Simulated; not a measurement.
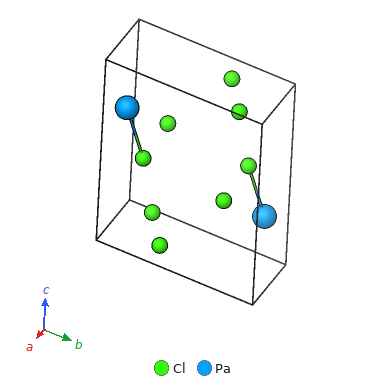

An orthographic ball-and-stick view of the structure, slightly off an axis. The box is the simulation cell; atoms on or close to its faces, edges and corners are drawn wherever they repeat.

```yaml
crystal:
  lattice:
    - [-4.17086, 4.17086, 3.76105]
    - [4.17086, -4.17086, 3.76105]
    - [4.17086, 4.17086, -3.76105]
  atoms:
    - { symbol: Cl, position: [0.36100, 0.80400, 0.55700] }
    - { symbol: Cl, position: [0.80400, 0.74700, 0.44300] }
    - { symbol: Cl, position: [0.74700, 0.80400, 0.94300] }
    - { symbol: Cl, position: [0.80400, 0.36100, 0.05700] }
    - { symbol: Cl, position: [0.63900, 0.19600, 0.44300] }
    - { symbol: Cl, position: [0.19600, 0.63900, 0.94300] }
    - { symbol: Cl, position: [0.25300, 0.19600, 0.05700] }
    - { symbol: Cl, position: [0.19600, 0.25300, 0.55700] }
    - { symbol: Pa, position: [0.12500, 0.87500, 0.25000] }
    - { symbol: Pa, position: [0.87500, 0.12500, 0.75000] }
```

Theory: DFT, PAW plane waves, PBE. Numerical settings: an energy cutoff of 420 eV, the zone sampled with 5×5×5 points, Gaussian smearing of 0.013 eV, no spin polarisation.

> What net charge does each kind of atom have (Bader)?

Pa +2.40 e; Cl -0.60 e.

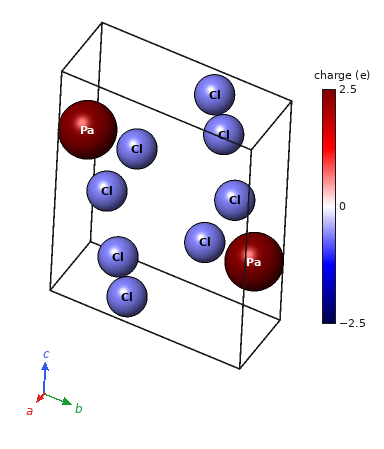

The atoms coloured by those charges.

The picture shows a generated cell, made by putting these elements into a known structure type (the compound may or may not exist in this form); the geometry isn't optimised. It was run through an electronic-structure code as a DFT input.

The run behind this (10 atoms in its input) took 98 s on one thread (processor not recorded). The program was a development build.
